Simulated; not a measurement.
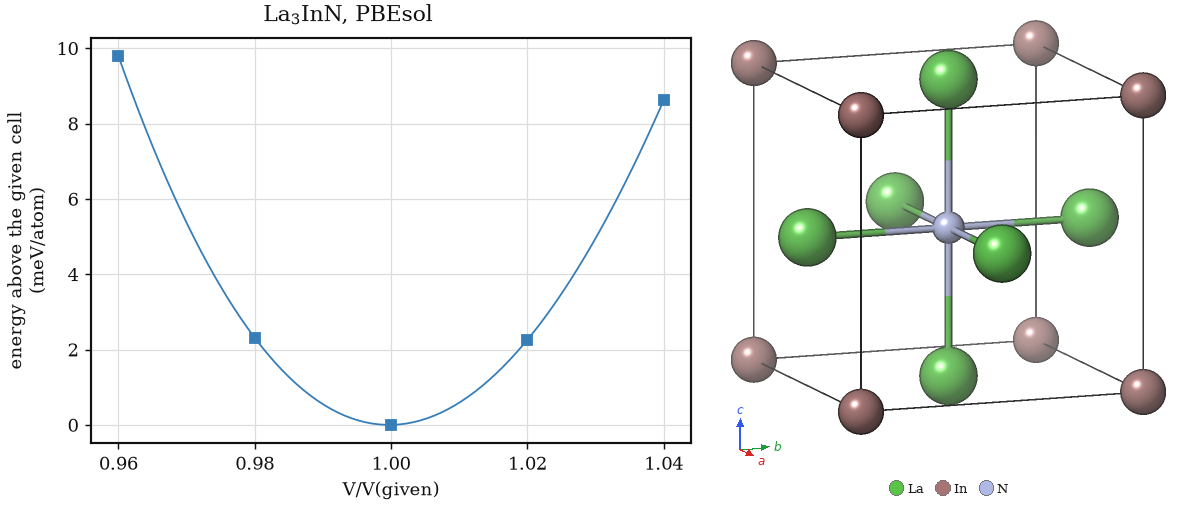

The picture above shows the energy above the given cell against V/V(given) for La₃InN, space group Pm-3m (No. 221) (cell built by us, not taken from a database). The conventional cell is drawn beside the plot.

Structure:
```yaml
crystal:
  lattice:
    - [5.06457, 0.00000, 0.00000]
    - [0.00000, 5.06457, 0.00000]
    - [0.00000, 0.00000, 5.06457]
  atoms:
    - { symbol: La, position: [0.00000, 0.50000, 0.50000] }
    - { symbol: La, position: [0.50000, 0.00000, 0.50000] }
    - { symbol: La, position: [0.50000, 0.50000, 0.00000] }
    - { symbol: In, position: [0.00000, 0.00000, 0.00000] }
    - { symbol: N, position: [0.50000, 0.50000, 0.50000] }
```

Method: plane-wave density functional theory, PAW datasets, Gaussian smearing 0.05 eV: equation of state, the given zero-pressure cell scaled in volume with shape and atoms relaxed (as far as symmetry leaves them free). Level: PBEsol, no spin polarisation. The state reached is without moments.

exact exchange fraction 0; fraction rule fixed; exchange screening 0 1/Å; wave cutoff 420 eV; k mesh 6×6×6.

V(given) is 25.98 Å³/atom.

From this curve and the settings, what does the calculation give for the pressure at the same points?

The pressure falls from 3.18 GPa at V/V(given) 0.96 to −2.57 GPa at 1.04, and changes sign near 1.00.

```
V/V(given)  pressure (GPa)
      0.96            3.18
      0.98            1.49
      1.00           -0.01
      1.02           -1.35
      1.04           -2.57
```

Caveats: no spin-orbit coupling, which matters for these elements.

Time and hardware: 5 of the runs behind this (PBEsol single point; inputs of 5 atoms) took 1.1 s of wall time each, on 8 threads of Arm Neoverse V1. Launch command: `dft run input.yaml --threads 8 --pin off --max-ram 12288MiB --backend cpu --events-out ev --progress --plain --runs-dir out`. The hosts were shared with other jobs. The program was a development build.
